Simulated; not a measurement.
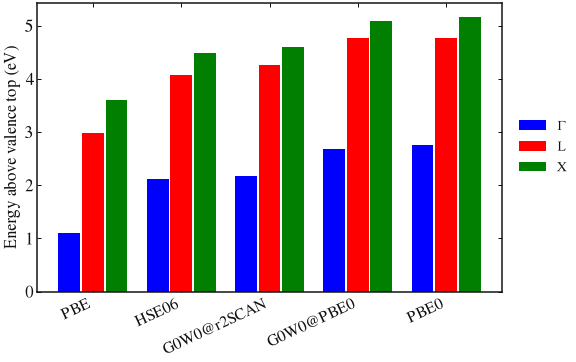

Lowest conduction level at each named k point, counted from the valence-band top at Γ, by several methods on one cell of zincblende CdS, space group F-43m, 2 atoms in the primitive cell, relaxed with r2SCAN; cubic a = 5.878 Å. All runs are without spin-orbit coupling and carry no moments.

Q: How do the methods rank at Γ?

A: From low to high: PBE 1.10, HSE06 2.11, G0W0@r2SCAN 2.18, G0W0@PBE0 2.67, PBE0 2.75 eV. Too close to rank are HSE06 against G0W0@r2SCAN (different cutoffs) and G0W0@PBE0 against PBE0.

Q: Do the methods agree on which of these conduction levels is lowest?

A: Yes: all put it at Γ.

| method | program | Γ (eV) | L (eV) | X (eV) |
| --- | --- | --- | --- | --- |
| PBE | unnamed code | 1.10 | 2.98 | 3.60 |
| HSE06 | unnamed code | 2.11 | 4.07 | 4.49 |
| G0W0@r2SCAN | unnamed code | 2.18 | 4.26 | 4.60 |
| G0W0@PBE0 | unnamed code | 2.67 | 4.77 | 5.09 |
| PBE0 | unnamed code | 2.75 | 4.76 | 5.17 |

Settings. PBE: built-in PAW set, 8×8×8 k mesh, 420 eV cutoff, Fermi-Dirac smearing of 0.02 eV. HSE06: built-in PAW set, 6×6×6 k mesh, 420 eV cutoff, fixed occupations. G0W0@r2SCAN: r2SCAN, built-in PAW set, 6×6×6 k mesh, 500 eV cutoff, fixed occupations, G0W0 with empty bands 278, screening cutoff 180 eV and frequency treatment contour deformation. G0W0@PBE0: PBE0, built-in PAW set, 6×6×6 k mesh, 420 eV cutoff, fixed occupations, G0W0 with empty bands 278, screening cutoff 180 eV and frequency treatment contour deformation. PBE0: built-in PAW set, 6×6×6 k mesh, 420 eV cutoff, fixed occupations.

These are five of the 9 methods that were run on this cell. The usual form of CdS is wurtzite, though both occur. HSE06, G0W0@r2SCAN, G0W0@PBE0 and PBE0: the PAW data sets were made with another functional. HSE06 and PBE0: the k mesh is thin for exact exchange. G0W0@r2SCAN and G0W0@PBE0: the filled d shell of Cd makes GW gaps converge slowly, so they lie under their value at the basis limit. G0W0@r2SCAN and G0W0@PBE0: the k mesh is thin for GW. LDA, GGA and most meta-GGA functionals understate gaps. The GW values are at finite bands, cutoffs and mesh, short of the basis limit.

Time and hardware: 5 timed runs behind this (inputs of 2 atoms) needed 9.2 s to 5.5 min of wall time each (median 41 s), on 2 threads of AMD EPYC 7R13 (Zen 3) or Arm Neoverse V2 (where recorded), plus one NVIDIA H100 GPU for 2 of the runs. Of these: PBE single point, 9.2 s on 2 threads; PBE0 single point, 41 s on 2 threads; HSE06 single point, 5.5 min on 2 threads. Launch command of the longest: `dft run input.yaml --threads 2 --pin off --max-ram 2211MiB --backend cpu --events-out ev --progress --plain --runs-dir out`. This isn't a like-for-like benchmark. Some hosts were shared with other jobs. The program was a development build.
